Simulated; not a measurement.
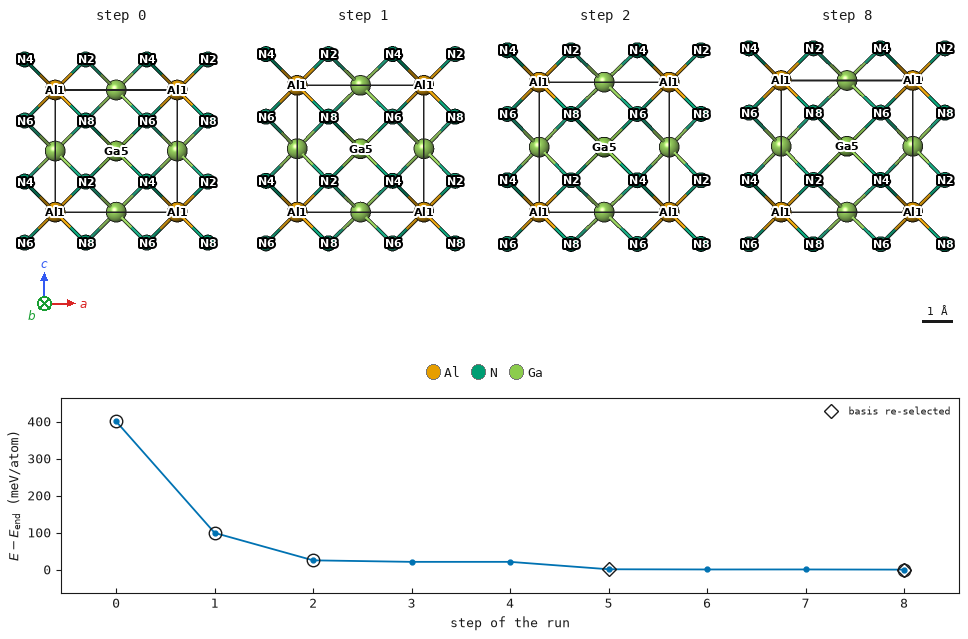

Frames of a relaxation of a crystal of AlGa3N4 (a generated structure, set up in P-43m), marked on the history of the run. The picture is a ball-and-stick view of the cell of the calculation, seen along the b axis.

Computed with DFT, PBE, plane waves, PAW. (plane-wave cutoff 420 eV; k-point mesh 6 × 6 × 6; occupations fermi dirac; smearing width 0.02 eV; no spin polarisation; cell and atoms relaxed; force threshold 0.005 eV/Å)

**Describe the path.**

The largest moves relative to the cell, 0.045 Å, are those of N atoms. Ga and Al stay in place. Cell: a = b = c 4.185 → 4.511 Å (+7.8 %). Volume +25.2 %. Among the contacts that change: Ga–N 1.812 → 1.969 Å, Al–N 1.812 → 1.908 Å. Bond angles that change, for instance: N–Ga–N 109.5° → 111.9°. The space group stays P-43m (No. 215). Over 6 accepted moves (8 points after the start) the energy falls by 400 meV per atom. Largest force component: 0.95 eV/Å at the start, 0.0013 eV/Å at the end. The pressure goes from 65.07 to 0.02 GPa. The SCF was repeated twice at an unchanged geometry on a basis and grid sized afresh for the cell, which shifted the energy by 20.0 meV per atom at most. Energy changes below include the shifts from bases selected anew. From step 0 to 1: N atoms move most (0.02 Å), volume +11.8 %, energy −301 meV per atom. From step 1 to 2: N atoms move most (0.02 Å), volume +7.9 %, energy −74.1 meV per atom. From step 2 to 8: volume +3.8 %, energy −25.1 meV per atom.

The PBE relaxation behind this (8 atoms in its input) took 13 s on 4 threads of Arm Neoverse V2, with a peak memory of 0.38 GiB. Command: `dft run input.yaml --threads 4 --pin off --max-ram 6451MiB --backend cpu --events-out ev --progress --plain --runs-dir out`. The host was shared with other jobs. The program was a development build.
